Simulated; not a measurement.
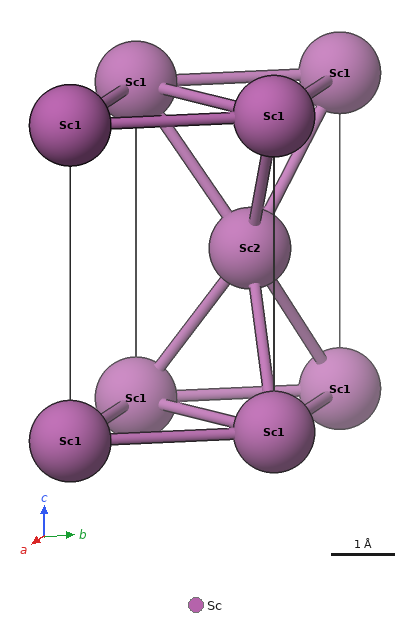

Fig. 1: The input geometry of run 1 (ball-and-stick view of the cell of the calculation, seen slightly off an axis; atoms are numbered from 1 in the order of the input). Near neighbours in the crystal (not all of them lie inside the picture): Sc has 12 Sc at 3.22 to 3.32 Å.

# Two runs on Sc

System: Sc (2 atoms in the cell).
Method of run 1: DFT PBE, scalar-relativistic, plane waves, PAW, no spin polarisation.

The structure was built on a prototype by a generator; it need not be a known phase. Text and figures count atoms from 1; the logs count them from 0 in places.

**Input, run 1**
```yaml
crystal:
  lattice:
    - [3.3180478151, 2.918e-07, 0.0]
    - [-1.6590241603, 2.873513553, 0.0]
    - [0.0, 0.0, 5.1652704294]
  atoms:
    - { symbol: Sc, position: [0.0, 0.0, 0.0] }
    - { symbol: Sc, position: [0.3333333333, 0.6666666667, 0.5] }
basis:
  ecutwfc: 420
kpoints:
  mp_grid: { grid: [21, 21, 16] }
hamiltonian:
  xc: pbe
scf:
  occupations: { method: gaussian, width: 0.1 }
output:
  forces: true
  stress: true
  eigenvalues: true
```

Launched with:
```bash
dft run input.yaml --threads 1 --pin off --max-ram 2560MiB --backend cpu --events-out ev --progress --plain --runs-dir out
```

Hardware: 1 thread of Arm Neoverse V2, 24 GiB of memory available, shared host.

**Output, shortened to warnings, some set-up lines, iterations and results (run 1)**
```
Basis set: ecut = 420 eV, 965 PW (Γ), exchange–correlation on 48×48×72 points (8 copies of the dense FFT grid, shifted against one another)
Symmetry: 24 space group operations
k-points: 432 of 7056
Initial density: superposition of atomic densities (neutral atoms: chi_scale 0, normalization atom), corrected by the library's trained network
[...]
SCF iter   1: F=—  HF=-4271.628809 eV  |F-HF|=—  |Δ(HF+E_count)|=         —  Δρ=2.12e-3  dr2=2.11e-3  ethr=1.77e-3  ⟨swp⟩=3.1  Hψ=26597  notcnv=0
SCF iter   2: F=—  HF=-4271.628042 eV  |F-HF|=—  |Δ(HF+E_count)|=   7.67e-4  Δρ=1.29e-3  dr2=8.88e-4  ethr=9.61e-6  ⟨swp⟩=1.0  Hψ=10011  notcnv=0
SCF iter   3: F=—  HF=-4271.628029 eV  |F-HF|=—  |Δ(HF+E_count)|=   1.34e-5  Δρ=1.29e-4  dr2=7.72e-6  ethr=4.04e-6  ⟨swp⟩=2.0  Hψ=7726  notcnv=0
SCF iter   4: F=—  HF=-4271.627983 eV  |F-HF|=—  |Δ(HF+E_count)|=   4.63e-5  Δρ=2.88e-5  dr2=3.64e-7  ethr=3.51e-8  ⟨swp⟩=2.4  Hψ=10905  notcnv=0
SCF iter   5: F=-4271.627982 eV  HF=-4271.627982 eV  |F-HF|=3.32e-9  |Δ(HF+E_count)|=   5.86e-8  Δρ=5.20e-6  dr2=5.84e-9  ethr=1.66e-9  ⟨swp⟩=2.1  Hψ=10727  notcnv=0
SCF iter   6: F=-4271.627982 eV  HF=-4271.627982 eV  |F-HF|=1.33e-10  |Δ(HF+E_count)|=   4.12e-9  Δρ=8.30e-7  dr2=1.98e-10  ethr=2.65e-11  ⟨swp⟩=1.2  Hψ=20043  notcnv=0
SCF 1 converged in 6 iterations: F = -4271.627982 eV  dr2 = 1.98e-10
SCF converged after 6 iterations
Free energy (F): -4271.627982 eV
Harris-Foulkes:  -4271.627982 eV  (|F-HF|=1.33e-10)
Internal energy: -4271.607070 eV  (E = F + TS)
E sigma→0 (E₀):  -4271.617526 eV
Entropy (-TS):   -0.020912 eV (-10.456 meV/atom)
Fermi energy:    9.266374 eV
--- Per-component energies (eV) ---
  E_band       = -337.264260
  E_kinetic    = 520.588428
  E_local      = -1686.194515  (includes V_loc(G=0)·N_el)
  E_nonlocal   = 166.428865
  E_hartree    = 575.728833
  E_xc         = -208.076590
  E_vxc        = -257.511526  (∫ρ·V_xc dr)
  E_paw        = -1910.933909  (= ΣΔE_a)
  E_vpaw       = -232.032747  (= ΣTr[D̂ρ^β])
  E_aug_tail   = 0.000021  (compensation charges beyond the density's cutoff)
  E_ewald      = -1729.148203
  E_smearing   = -0.020912  (= −TS)
  E_closure    = -0.000000  (closes the sum)
  Σ components = -4271.627982   (vs F -4271.627982, Δ=0.00e0)
--- Forces (eV/Å), atoms counted from 1 ---
  atom   1  Sc    -0.00000000    -0.00000000     0.00000000
  atom   2  Sc     0.00000000     0.00000000     0.00000000
  max |Σ_I F_I| component: 2.78e-17 eV/Å
--- Stress (GPa, compression-positive) ---
        0.053702      -0.000000       0.000000
       -0.000000       0.053702       0.000000
        0.000000       0.000000      -0.027438
  P = ⅓ Tr σ = 0.0267 GPa (0.267 kbar)
```

The input of run 2 differs as follows (lines with − go, lines with + come):
```diff
-    - [3.3180478151, 2.918e-07, 0.0]
-    - [-1.6590241603, 2.873513553, 0.0]
-    - [0.0, 0.0, 5.1652704294]
+    - [3.282191, 0.0, 0.0]
+    - [-1.641096, 2.842461, 0.0]
+    - [0.0, 0.0, 5.359796]
-    - { symbol: Sc, position: [0.3333333333, 0.6666666667, 0.5] }
+    - { symbol: Sc, position: [0.33333333, 0.66666667, 0.5] }
-  mp_grid: { grid: [21, 21, 16] }
+  mp_grid: { grid: [6, 6, 4] }
```

How does run 2 compare with run 1?

With the same functional and potentials, run 2 lies 5.0 meV per atom higher (other lines of the input change too). The pressure goes from 0.03 to −0.69 GPa. The volume per atom goes from 24.62 to 25.00 Å³. The number of SCF iterations is the same. The irreducible k-points go from 432 to 21. The plane waves at Γ go from 965 to 989.

**Output, shortened to warnings, some set-up lines, iterations and results (run 2)**
```
Basis set: ecut = 420 eV, 989 PW (Γ), exchange–correlation on 48×48×72 points (8 copies of the dense FFT grid, shifted against one another)
Symmetry: 24 space group operations
k-points: 21 of 144
Initial density: superposition of atomic densities (neutral atoms: chi_scale 0, normalization atom), corrected by the library's trained network
[...]
SCF iter   1: F=—  HF=-4271.618969 eV  |F-HF|=—  |Δ(HF+E_count)|=         —  Δρ=2.46e-3  dr2=3.06e-3  ethr=1.77e-3  ⟨swp⟩=3.2  Hψ=1285  notcnv=0
SCF iter   2: F=—  HF=-4271.618068 eV  |F-HF|=—  |Δ(HF+E_count)|=   9.01e-4  Δρ=1.42e-3  dr2=1.15e-3  ethr=1.39e-5  ⟨swp⟩=1.0  Hψ=483  notcnv=0
SCF iter   3: F=—  HF=-4271.617956 eV  |F-HF|=—  |Δ(HF+E_count)|=   1.12e-4  Δρ=2.70e-4  dr2=4.79e-5  ethr=5.24e-6  ⟨swp⟩=2.1  Hψ=380  notcnv=0
SCF iter   4: F=—  HF=-4271.617961 eV  |F-HF|=—  |Δ(HF+E_count)|=   5.26e-6  Δρ=5.30e-5  dr2=1.14e-6  ethr=2.18e-7  ⟨swp⟩=2.0  Hψ=365  notcnv=0
SCF iter   5: F=-4271.617961 eV  HF=-4271.617961 eV  |F-HF|=3.11e-8  |Δ(HF+E_count)|=   2.68e-8  Δρ=1.30e-5  dr2=5.41e-8  ethr=5.18e-9  ⟨swp⟩=2.7  Hψ=545  notcnv=0
SCF iter   6: F=-4271.617961 eV  HF=-4271.617961 eV  |F-HF|=2.03e-10  |Δ(HF+E_count)|=   3.58e-8  Δρ=1.75e-6  dr2=7.93e-10  ethr=2.46e-10  ⟨swp⟩=2.2  Hψ=987  notcnv=0
SCF 1 converged in 6 iterations: F = -4271.617961 eV  dr2 = 7.93e-10
SCF converged after 6 iterations
Free energy (F): -4271.617961 eV
Harris-Foulkes:  -4271.617961 eV  (|F-HF|=2.03e-10)
Internal energy: -4271.599305 eV  (E = F + TS)
E sigma→0 (E₀):  -4271.608633 eV
Entropy (-TS):   -0.018656 eV (-9.328 meV/atom)
Fermi energy:    9.102541 eV
--- Per-component energies (eV) ---
  E_band       = -341.717765
  E_kinetic    = 519.997234
  E_local      = -1697.523408  (includes V_loc(G=0)·N_el)
  E_nonlocal   = 166.238573
  E_hartree    = 579.339579
  E_xc         = -207.874425
  E_vxc        = -257.235675  (∫ρ·V_xc dr)
  E_paw        = -1910.830399  (= ΣΔE_a)
  E_vpaw       = -231.874520  (= ΣTr[D̂ρ^β])
  E_aug_tail   = 0.000023  (compensation charges beyond the density's cutoff)
  E_ewald      = -1720.946481
  E_smearing   = -0.018656  (= −TS)
  E_closure    = 0.000000  (closes the sum)
  Σ components = -4271.617961   (vs F -4271.617961, Δ=0.00e0)
--- Forces (eV/Å), atoms counted from 1 ---
  atom   1  Sc     0.00000000    -0.00000000     0.00000000
  atom   2  Sc    -0.00000000     0.00000000    -0.00000000
  max |Σ_I F_I| component: 1.85e-17 eV/Å
--- Stress (GPa, compression-positive) ---
        0.454336      -0.000000       0.000000
       -0.000000       0.454336      -0.000000
        0.000000      -0.000000      -2.991135
  P = ⅓ Tr σ = -0.6942 GPa (-6.942 kbar)
```

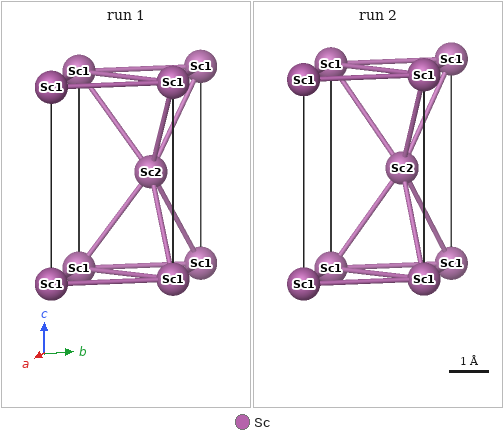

Fig. 2: The two input geometries at one scale (ball-and-stick view of the cell of the calculation, seen slightly off an axis). The atoms keep their places relative to the cell (all moves are under 0.005 Å). The volume changes by +1.5 %, with a = b 3.318 → 3.282 Å (−1.1 %), c 5.165 → 5.360 Å (+3.8 %). Among the contacts that change: Sc1–Sc2 3.216 → 3.282 Å, Sc1–Sc1 3.318 → 3.282 Å.

**The two runs side by side**

```csv
quantity,run 1,run 2
outcome,converged,converged
free energy per atom (eV),−2135.8140,−2135.8090
"energy per atom, smearing taken to zero (eV)",−2135.8088,−2135.8043
gap on the mesh (eV),0.00,0.00
pressure (GPa),0.03,−0.69
volume per atom (Å³),24.62,25.00
largest force (eV/Å),0.000,0.000
SCF iterations,6,6
irreducible k-points,432,21
plane waves at Γ,965,989
wall time (shared host),11 s,0.78 s
```
